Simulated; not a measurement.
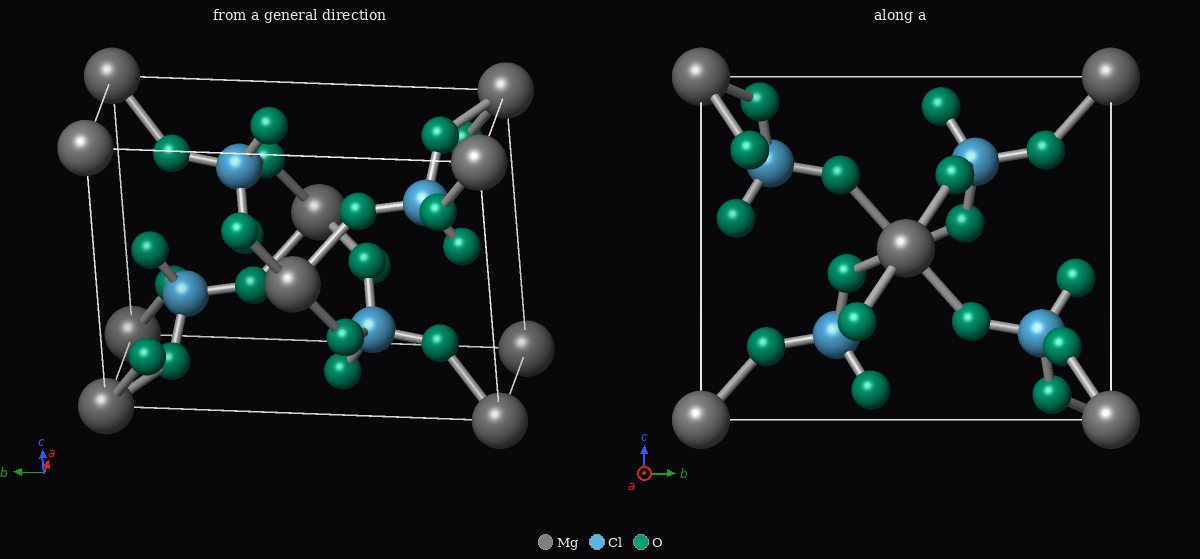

An orthographic ball-and-stick view of the structure, from a general direction and along the a axis. Lines trace the edges of the conventional unit cell.

Cell parameters: a = 4.76 Å, b = 8.25 Å, c = 7.84 Å, α = 90.00°, β = 118.28°, γ = 90.00°.

Count the atoms and give the formula.

MgCl2O8. The cell holds 2 Mg, 4 Cl, 16 O, counting shared atoms by their share.

What lies around Cl?

Each Cl has four O in a tetrahedral arrangement at about 1.4 to 1.5 Å.

What is the topology of the bonding, in broad terms?

The bonds build a three-dimensional framework.

It derives from a measured structure from the Crystallography Open Database. The cell was then strained or its atoms displaced on purpose. A calculation with the program used it as input.

At this level of theory the cell isn't at rest (compressed, at 9 GPa and force components up to 1.3 eV/Å), so its distances can differ from those at equilibrium, the more so the softer the solid.

Timing: the run behind this (22 atoms in its input) took 39 s of wall time on 2 threads of Arm Neoverse N1, with a peak memory of 0.77 GiB. The host was shared, so the time is rough. The program was a development build.
